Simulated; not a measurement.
System: antifluorite-type Mg$_{2}$Sn, space group Fm-3m, 3 atoms in the primitive cell, relaxed with r2SCAN; unstrained, cubic a = 6.760 Å. The cell is strained biaxially in the (111) plane; the length along [111] and the atoms are relaxed again with r2SCAN. Points keep the names of the unstrained cell; those that the strain makes unlike carry their directions on the cubic axes x, y, z. Method: r2SCAN, built-in PAW set, no spin polarisation, no spin-orbit coupling, 6×6×6 k mesh, 500 eV cutoff, Fermi-Dirac smearing of 0.02 eV.

At 0 % the lowest conduction levels at the points plotted lie 0.19 eV (X), 1.14 eV (L [1−1−1]/[1−11]/[11−1]), 1.14 eV (L [111]) and 2.02 eV (Γ) above the valence top at Γ.

Question: How does each level move from −2.21 % to +0.77 %?

Answer: X goes from 0.08 through a maximum of 0.19 eV near 0 % to 0.12 eV, L [1−1−1]/[1−11]/[11−1] goes from 1.11 through a maximum of 1.14 eV near 0 % to 1.07 eV, L [111] falls by 0.49 eV and Γ goes from 1.86 through a maximum of 2.02 eV near 0 % to 1.88 eV. Unstrained, the L points are equivalent. At −2.21 % the lowest conduction level is 1.11 eV at L [1−1−1]/[1−11]/[11−1] and 1.45 eV at L [111] above the valence top, a splitting of 0.34 eV, or 154 meV for each 1 % of strain on average. The lowest is the one at X, over the whole range, so among these points the gap stays indirect.

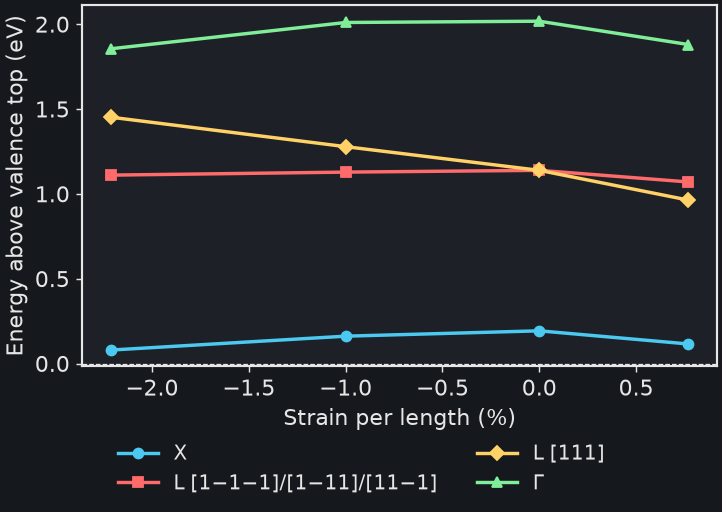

Lowest conduction level at each named k point, counted from the valence-band top at Γ.

| strain | X (eV) | L [1−1−1]/[1−11]/[11−1] (eV) | L [111] (eV) | Γ (eV) |
| --- | --- | --- | --- | --- |
| −2.21 % | 0.08 | 1.11 | 1.45 | 1.86 |
| −1 % | 0.16 | 1.13 | 1.28 | 2.01 |
| 0 % | 0.19 | 1.14 | 1.14 | 2.02 |
| +0.77 % | 0.12 | 1.07 | 0.96 | 1.88 |

The strain splits the threefold valence top at Γ, and levels count from its highest part. Spin-orbit coupling is left out, which matters for Sn. The PAW data sets were made with another functional. LDA, GGA and most meta-GGA functionals understate gaps. The cell was built by a generator and needn't be a form met in nature.

Timing: 4 timed runs behind this (r2SCAN single point; inputs of 3 atoms) took 4.7 to 7.1 s of wall time each, on 4 threads of Arm Neoverse N1 or Intel Xeon at 2.5 GHz (Skylake/Cascade Lake), where recorded. Launch command of the longest: `dft run input.yaml --threads 4 --pin off --max-ram 4608MiB --backend cpu --events-out ev --progress --plain --runs-dir out`. Some hosts were shared, and the program was a development build.
